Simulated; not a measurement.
## What a change does: single-point calculation on NaZnP

System: NaZnP (6 atoms in the cell).
Method of run A: DFT with r2SCAN, PAW plane waves, no spin polarisation.

The structure is a generated one, with these elements put on the sites of a known structure type; it need not be a known phase. Text and figures count atoms from 1; the logs count them from 0 in places.

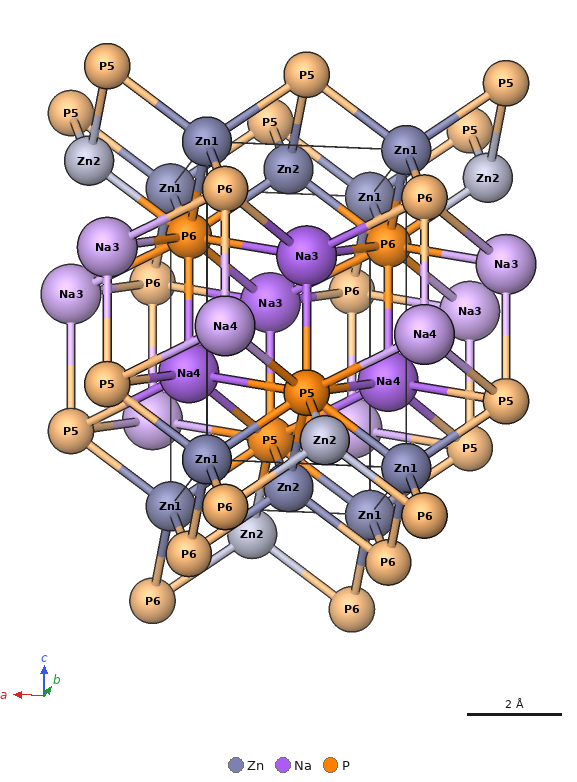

The input geometry (ball-and-stick view of the cell of the calculation, seen at an oblique angle; neighbours outside the cell are drawn fainter; atoms are numbered from 1 in the order of the input).

Input file, run A:
```yaml
crystal:
  lattice:
    - [4.318148, 0.0, 0.0]
    - [0.0, 4.318148, 0.0]
    - [0.0, 0.0, 6.970362]
  atoms:
    - { symbol: Zn, position: [0.0, 0.0, 0.0] }
    - { symbol: Zn, position: [0.5, 0.5, 0.0] }
    - { symbol: Na, position: [0.5, 0.0, 0.6539] }
    - { symbol: Na, position: [0.0, 0.5, 0.3461] }
    - { symbol: P, position: [0.5, 0.0, 0.2234] }
    - { symbol: P, position: [0.0, 0.5, 0.7766] }
  symmetry: { tolerance: 0.0003 }
kpoints:
  mp_grid: { grid: [4, 4, 3], shift: [0, 0, 0] }
magnetization:
  spin_polarized: false
scf:
  occupations: { method: fermi_dirac }
hamiltonian:
  pseudopotentials: { kind: paw }
  xc: r2scan
basis:
  ecutwfc: 500
output:
  forces: true
  stress: true
  eigenvalues: true
  write_density: true
  write_potential: true
  elf: true
  volumetric_format: npy
```

Launched with:
```bash
dft run input.yaml --threads 1 --pin off --max-ram 2560MiB --backend cpu --events-out ev --progress --plain --runs-dir out
```

Hardware: 1 thread of an x86-64 CPU, shared host.

Output, shortened to warnings, some set-up lines, iterations and results (run A):
```
Basis set: ecut = 500 eV, 3281 PW (Γ), exchange–correlation on 128×128×216 points (64 copies of the dense FFT grid, shifted against one another)
Symmetry: 16 space group operations
k-points: 12 of 48
Initial density: superposition of atomic densities (neutral atoms: chi_scale 0, normalization atom), corrected by the library's trained network
[...]
SCF iter   1: F=—  HF=-11149.364469 eV  |F-HF|=—  |Δ(HF+E_count)|=         —  Δρ=1.33e-2  dr2=1.13e-1  dr2_τ=7.01e-3  ethr=1.77e-3  ⟨swp⟩=6.9  Hψ=1776  notcnv=0
SCF iter   2: F=—  HF=-11149.356074 eV  |F-HF|=—  |Δ(HF+E_count)|=   8.39e-3  Δρ=2.36e-3  dr2=6.56e-3  dr2_τ=8.96e-4  ethr=2.16e-4  ⟨swp⟩=2.1  Hψ=745  notcnv=0
SCF iter   3: F=—  HF=-11149.352789 eV  |F-HF|=—  |Δ(HF+E_count)|=   3.28e-3  Δρ=2.69e-3  dr2=5.60e-3  dr2_τ=1.55e-4  ethr=1.26e-5  ⟨swp⟩=2.7  Hψ=747  notcnv=0
SCF iter   4: F=—  HF=-11149.352558 eV  |F-HF|=—  |Δ(HF+E_count)|=   2.31e-4  Δρ=1.15e-3  dr2=1.12e-3  dr2_τ=2.04e-5  ethr=1.08e-5  ⟨swp⟩=1.1  Hψ=400  notcnv=0
SCF iter   5: F=—  HF=-11149.352526 eV  |F-HF|=—  |Δ(HF+E_count)|=   3.15e-5  Δρ=2.66e-4  dr2=9.29e-5  dr2_τ=3.02e-6  ethr=2.15e-6  ⟨swp⟩=2.0  Hψ=698  notcnv=0
SCF iter   6: F=—  HF=-11149.352558 eV  |F-HF|=—  |Δ(HF+E_count)|=   3.19e-5  Δρ=5.34e-5  dr2=4.13e-6  dr2_τ=7.54e-8  ethr=1.79e-7  ⟨swp⟩=2.8  Hψ=645  notcnv=0
SCF iter   7: F=—  HF=-11149.352559 eV  |F-HF|=—  |Δ(HF+E_count)|=   1.27e-6  Δρ=1.19e-5  dr2=2.14e-7  dr2_τ=2.23e-9  ethr=7.93e-9  ⟨swp⟩=2.0  Hψ=473  notcnv=0
SCF iter   8: F=-11149.352559 eV  HF=-11149.352559 eV  |F-HF|=5.36e-9  |Δ(HF+E_count)|=   8.12e-8  Δρ=3.09e-6  dr2=1.11e-8  dr2_τ=4.52e-10  ethr=1.92e-10  ⟨swp⟩=11.4  Hψ=2924 …
SCF 1 converged in 8 iterations: F = -11149.352559 eV  dr2 = 1.11e-8
SCF converged after 8 iterations
Free energy (F): -11149.352559 eV
Harris-Foulkes:  -11149.352559 eV  (|F-HF|=5.36e-9)
Internal energy: -11149.350323 eV  (E = F + TS)
E sigma→0 (E₀):  -11149.351441 eV
Entropy (-TS):   -0.002236 eV (-0.373 meV/atom)
Fermi energy:    5.440787 eV
--- Per-component energies (eV) ---
  E_band       = -465.385249
  E_kinetic    = 634.801045
  E_local      = -6990.199154  (includes V_loc(G=0)·N_el)
  E_nonlocal   = 1533.292229
  E_hartree    = 2810.704549
  E_xc         = -434.279416
  E_vxc        = -342.391385  (∫ρ·V_xc dr)
  E_paw        = -5387.774317  (= ΣΔE_a)
  E_vpaw       = -943.788179  (= ΣTr[D̂ρ^β])
  E_aug_tail   = -0.000119  (compensation charges beyond the density's cutoff)
  E_vtau       = 21.489126  (kinetic-family band-sum trace: ∫τ·v_τ [+ j·A + Jᵃ·Aᵃ] dr)
  E_ewald      = -3315.295685
  E_core_change = -0.599456  (= ΣΔE_core)
  E_smearing   = -0.002236  (= −TS)
  E_closure    = 0.000000  (closes the sum)
  Σ components = -11149.352559   (vs F -11149.352559, Δ=0.00e0)
--- Forces (eV/Å), atoms counted from 1 ---
  atom   1  Zn    -0.00000000     0.00000000    -0.00000000
  atom   2  Zn     0.00000000     0.00000000     0.00000000
  atom   3  Na    -0.00000000     0.00000000    -0.04261532
  atom   4  Na     0.00000000     0.00000000     0.04261532
  atom   5  P      0.00000000     0.00000000    -1.21304186
  atom   6  P     -0.00000000     0.00000000     1.21304186
  max |Σ_I F_I| component: 1.73e-18 eV/Å
--- Stress (GPa, compression-positive) ---
       -7.974600       0.000000      -0.000000
        0.000000      -7.974600       0.000000
       -0.000000       0.000000      -5.950913
  P = ⅓ Tr σ = -7.3000 GPa (-73.000 kbar)
```

For run B the input was changed thus:
```diff
-  occupations: { method: fermi_dirac }
+  occupations: { method: cold, width: 0.15 }
+  initial_density: { chi_scale: 0.3 }
```

How does run B compare with run A?

The free energy of run B is 0.06 meV per atom higher, which comes mainly from the change of smearing; a solver setting shouldn't move a converged energy. The SCF takes 12 iterations against 8. The two runs start from different initial densities, which also moves the count.

Output, shortened to warnings, some set-up lines, iterations and results (run B):
```
Basis set: ecut = 500 eV, 3281 PW (Γ), exchange–correlation on 128×128×216 points (64 copies of the dense FFT grid, shifted against one another)
Symmetry: 16 space group operations
k-points: 12 of 48
Initial density: superposition of atomic densities (chi_scale 0.3, normalization cell, long waves kept (reshape's long-wave potential 0.28 eV rms))
[...]
SCF iter   1: F=—  HF=-11156.087287 eV  |F-HF|=—  |Δ(HF+E_count)|=         —  Δρ=8.62e-2  dr2=2.24e1  dr2_τ=1.75e-2  ethr=3.10e-3  ⟨swp⟩=6.5  Hψ=1590  notcnv=0
SCF iter   2: F=—  HF=-11150.953153 eV  |F-HF|=—  |Δ(HF+E_count)|=    5.11e0  S|Δr|=   5.98e-2  Δρ=4.09e-2  dr2=5.19e0  dr2_τ=6.03e-2  ethr=3.10e-3  ⟨swp⟩=3.7  Hψ=910  …
SCF iter   3: F=—  HF=-11149.623234 eV  |F-HF|=—  |Δ(HF+E_count)|=    1.35e0  S|Δr|=   5.66e-2  Δρ=1.86e-2  dr2=6.73e-1  dr2_τ=5.07e-3  ethr=3.10e-3  ⟨swp⟩=3.2  Hψ=861  …
SCF iter   4: F=—  HF=-11149.385757 eV  |F-HF|=—  |Δ(HF+E_count)|=   2.37e-1  S|Δr|=   1.39e-4  Δρ=1.06e-2  dr2=1.35e-1  dr2_τ=1.94e-3  ethr=1.29e-3  ⟨swp⟩=2.7  Hψ=614  …
SCF iter   5: F=—  HF=-11149.346975 eV  |F-HF|=—  |Δ(HF+E_count)|=   3.88e-2  S|Δr|=   4.45e-5  Δρ=3.07e-3  dr2=1.38e-2  dr2_τ=6.73e-4  ethr=2.59e-4  ⟨swp⟩=2.3  Hψ=727  …
SCF iter   6: F=—  HF=-11149.351689 eV  |F-HF|=—  |Δ(HF+E_count)|=   4.70e-3  S|Δr|=   3.89e-5  Δρ=5.83e-4  dr2=5.49e-4  dr2_τ=3.62e-5  ethr=2.65e-5  ⟨swp⟩=2.8  Hψ=662  …
SCF iter   7: F=—  HF=-11149.352105 eV  |F-HF|=—  |Δ(HF+E_count)|=   4.13e-4  S|Δr|=   8.38e-6  Δρ=1.66e-4  dr2=6.37e-5  dr2_τ=8.76e-7  ethr=1.05e-6  ⟨swp⟩=2.8  Hψ=676  …
SCF iter   8: F=—  HF=-11149.352120 eV  |F-HF|=—  |Δ(HF+E_count)|=   1.71e-5  S|Δr|=   4.67e-6  Δρ=4.70e-5  dr2=5.45e-6  dr2_τ=1.14e-7  ethr=1.22e-7  ⟨swp⟩=2.0  Hψ=580  …
SCF iter   9: F=—  HF=-11149.352123 eV  |F-HF|=—  |Δ(HF+E_count)|=   1.91e-6  S|Δr|=   2.09e-6  Δρ=2.63e-5  dr2=1.60e-6  dr2_τ=2.25e-8  ethr=1.05e-8  ⟨swp⟩=2.2  Hψ=559  …
SCF iter  10: F=-11149.352123 eV  HF=-11149.352123 eV  |F-HF|=6.94e-9  |Δ(HF+E_count)|=   1.22e-7  S|Δr|=   4.81e-7  Δρ=6.81e-6  dr2=3.79e-8  dr2_τ=2.03e-9  ethr=1.92e-10  …
SCF iter  11: F=—  HF=-11149.352187 eV  |F-HF|=—  |Δ(HF+E_count)|=         —  Δρ=2.04e-6  dr2=4.91e-9  dr2_τ=1.62e-10  ethr=7.30e-11  ⟨swp⟩=2.0  Hψ=675  notcnv=0
SCF iter  12: F=-11149.352187 eV  HF=-11149.352187 eV  |F-HF|=3.27e-11  |Δ(HF+E_count)|=   3.23e-9  S|Δr|=  8.52e-10  Δρ=8.97e-7  dr2=1.27e-9  dr2_τ=2.23e-11  ethr=9.45e-12  …
SCF 1 converged in 12 iterations: F = -11149.352187 eV  dr2 = 1.27e-9
SCF converged after 12 iterations
Stability not checked: this state was not tested for a lower state beside it, because cold or Methfessel-Paxton smearing, or corrected tetrahedra, fill the levels in a way that the test cannot read (fill_not_monotonic; see scf.lower_state_search)
Free energy (F): -11149.352187 eV
F+E_penalty+E_count: -11149.352187 eV  (lagrangian_ev)
Harris-Foulkes:  -11149.352187 eV  (|F-HF|=3.27e-11)
Internal energy: -11149.352187 eV  (E = F + TS)
E sigma→0 (E₀):  -11149.352187 eV
Fermi energy:    5.480194 eV
Smearing:        width narrowed from 0.1500 eV (input) to 0.1190 eV after iteration 10, whose occupations did not sum to the number of electrons (Fermi level in a gap)
Step filling:    the computed levels leave a gap of 0.8682 eV = 7.3 smearing widths at the electron count; against every level under it full and every level over it empty, smearing changes F+E_penalty+E_count by +9.94e-9 meV and its σ→0 estimate by -2.27e-6 meV
--- Per-component energies (eV) ---
  E_band       = -465.403501
  E_kinetic    = 634.800956
  E_local      = -6990.196468  (includes V_loc(G=0)·N_el)
  E_nonlocal   = 1533.309049
  E_hartree    = 2810.698782
  E_xc         = -434.277044
  E_vxc        = -342.386814  (∫ρ·V_xc dr)
  E_paw        = -5387.792202  (= ΣΔE_a)
  E_vpaw       = -943.816120  (= ΣTr[D̂ρ^β])
  E_aug_tail   = -0.000119  (compensation charges beyond the density's cutoff)
  E_vtau       = 21.487659  (kinetic-family band-sum trace: ∫τ·v_τ [+ j·A + Jᵃ·Aᵃ] dr)
  E_ewald      = -3315.295685
  E_core_change = -0.599456  (= ΣΔE_core)
  E_smearing   = 0.000000  (= −TS)
  E_closure    = -0.000000  (closes the sum)
  E_count      = -0.000000  (occupations off the electron count; not in F)
  Σ components = -11149.352187   (vs F -11149.352187, Δ=0.00e0)
--- Forces (eV/Å), atoms counted from 1 ---
  atom   1  Zn    -0.00000000     0.00000000    -0.00000000
  atom   2  Zn     0.00000000     0.00000000     0.00000000
  atom   3  Na    -0.00000000     0.00000000    -0.04304327
  atom   4  Na     0.00000000     0.00000000     0.04304327
  atom   5  P      0.00000000     0.00000000    -1.21191696
  atom   6  P     -0.00000000     0.00000000     1.21191696
  max |Σ_I F_I| component: 0.00e0 eV/Å
--- Stress (GPa, compression-positive) ---
       -7.983531       0.000000      -0.000000
        0.000000      -7.983531       0.000000
       -0.000000       0.000000      -5.944289
  P = ⅓ Tr σ = -7.3038 GPa (-73.038 kbar)
```

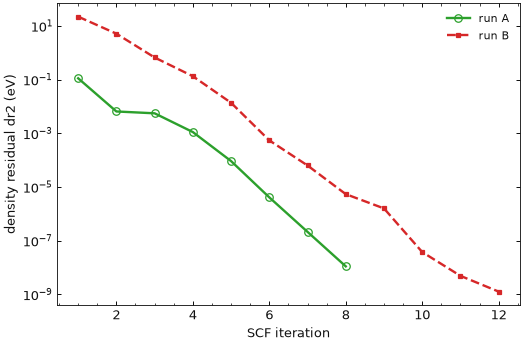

Convergence of the two runs: density residual dr2 against the SCF iteration. Run A takes 8 iterations in all, and run B takes 12.

The two runs side by side:

```csv
quantity,run A,run B
outcome,converged,converged
free energy per atom (eV),−1858.2254,−1858.2254
pressure (GPa),−7.30,−7.30
largest force (eV/Å),1.213,1.212
SCF iterations,8,12
irreducible k-points,12,12
plane waves at Γ,3281,3281
gap on the mesh (eV),–,0.87
wall time (shared host),5.5 s,7.3 s
```

For both runs: The cell is under a tension of 7.3 GPa at this level, so it is not at its equilibrium volume.
